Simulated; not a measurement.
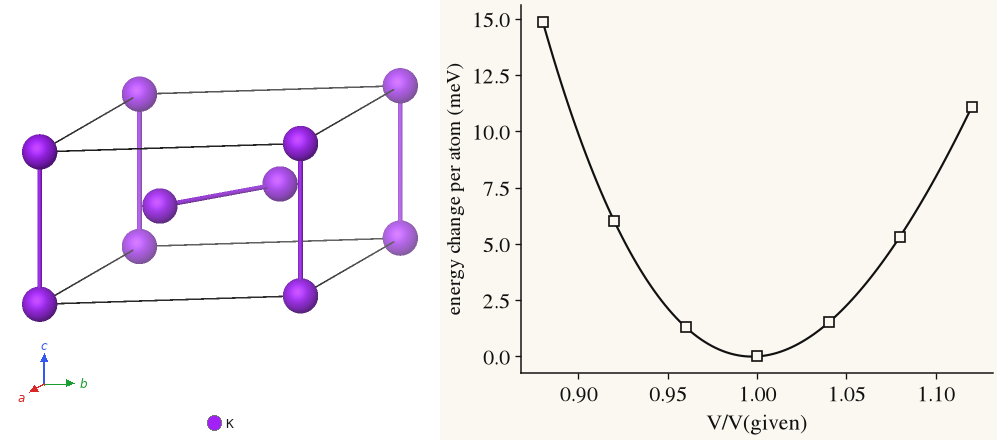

The figure shows the energy change per atom against V/V(given) for K, space group P6/mmm (No. 191). The conventional cell is drawn beside the plot.

The given structure:
```xyz
3
Lattice="7.2211 0.0000 0.0000 -3.6105 6.2536 0.0000 0.0000 0.0000 4.3009" Properties=species:S:1:pos:R:3 pbc="T T T"
K     3.6105    6.2536    0.0000
K     0.0000    4.1691    2.1505
K     3.6105    2.0845    2.1505
```

Computed with an electronic-structure code: plane-wave DFT, scalar-relativistic PAW made under PBE with cores redone for the functional, no dispersion; the given relaxed cell is scaled uniformly, energy at zero smearing counts from the unscaled cell, pressure at the given Fermi-Dirac smearing is positive in compression. Level: LDA, no spin polarisation.

wave cutoff 420 eV; smearing width 0.1 eV; k mesh 6×6×8.

V(given) is 64.74 Å³/atom.

This calculation gives: equilibrium volume 64.56 Å³/atom and bulk modulus 4.38 GPa.

Now the level changes from LDA to PBEsol, each curve being scaled from that level's own relaxed cell. Predict the effect.

The equilibrium volume rises from 64.56 to 71.37 Å³/atom (+11 %) and the bulk modulus falls from 4.38 to 3.64 GPa (−17 %).

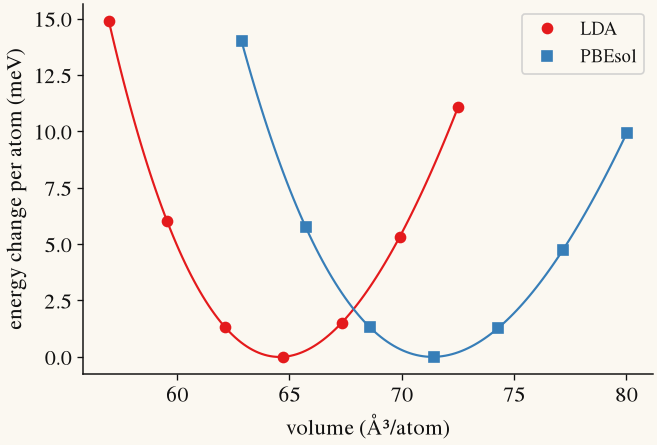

The two results together.

V0 and the bulk modulus come from third-order Birch–Murnaghan fits.

Timing: 14 timed runs behind this (inputs of 3 atoms) needed 2.4 to 4.2 s of wall time each (median 2.7 s), on 2 threads of Arm Neoverse V1 or Arm Neoverse V2. Launch command: `dft run input.yaml --threads 2 --pin off --max-ram 5120MiB --backend cpu --events-out ev --progress --plain --runs-dir out`. The hosts were shared with other jobs. The program was a development build.
